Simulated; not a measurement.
System: MgCdTe$_{2}$ (ordered alloy on zincblende lattice), space group P-4m2 (No. 115), 4 atoms in the cell, relaxed with r2SCAN; a = 4.613 Å, c = 6.486 Å (tetragonal axes). Starting point: PBE, built-in PAW set, no spin polarisation, no spin-orbit coupling, 4×4×2 k mesh, 420 eV cutoff, fixed occupations. Many-body step: G0W0 with empty bands 411, screening cutoff 120 eV and frequency treatment contour deformation.

In PBE the smallest gap over these k points is 1.46 eV, with direct gaps of 1.46 eV at Γ, 2.49 eV at R and 3.84 eV at Z.

What does G0W0 give?

Over the k points that were corrected, the smallest gap goes from 1.46 eV in PBE (direct at Γ) to 2.32 eV in G0W0 (direct at Γ), a change of +0.86 eV (+60 %). Counted from the valence top, the lowest empty level moves by +0.86 eV at Γ, +0.88 eV at R and +0.94 eV at Z; over the 6 points that were corrected the shifts run from +0.84 to +0.95 eV: a spread of 0.11 eV on a mean of 0.89 eV, so one scissor shift describes this level well. The quasiparticle weight (renormalisation factor) lies between 0.73 and 0.78 for the top filled and first empty levels.

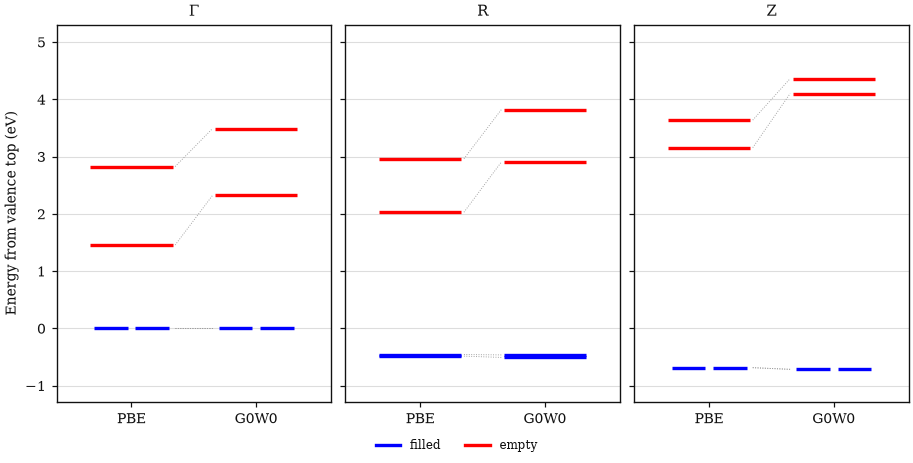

Levels at Γ, R and Z in PBE and in G0W0, each set counted from its own valence top.

| k point | PBE direct gap (eV) | G0W0 direct gap (eV) |
| --- | --- | --- |
| Γ | 1.46 | 2.32 |
| R | 2.49 | 3.37 |
| Z | 3.84 | 4.82 |

The k mesh is coarse (spacing up to 0.48 Å⁻¹), so the values aren't converged. The filled d shell of Cd makes GW gaps converge slowly, so they lie under their value at the basis limit. Spin-orbit coupling is left out, which matters for Te. The cell was built by a generator and needn't be a form met in nature. Bands, cutoffs and mesh are finite, so these values aren't at the basis limit.

Cost: the run behind this (4 atoms in its input) took 3.3 min of wall time on 2 threads (processor not recorded). Command: `dft run input.yaml --threads 2 --pin off --max-ram 2211MiB --backend cpu --events-out ev --progress --plain --runs-dir out`. The program was a development build.
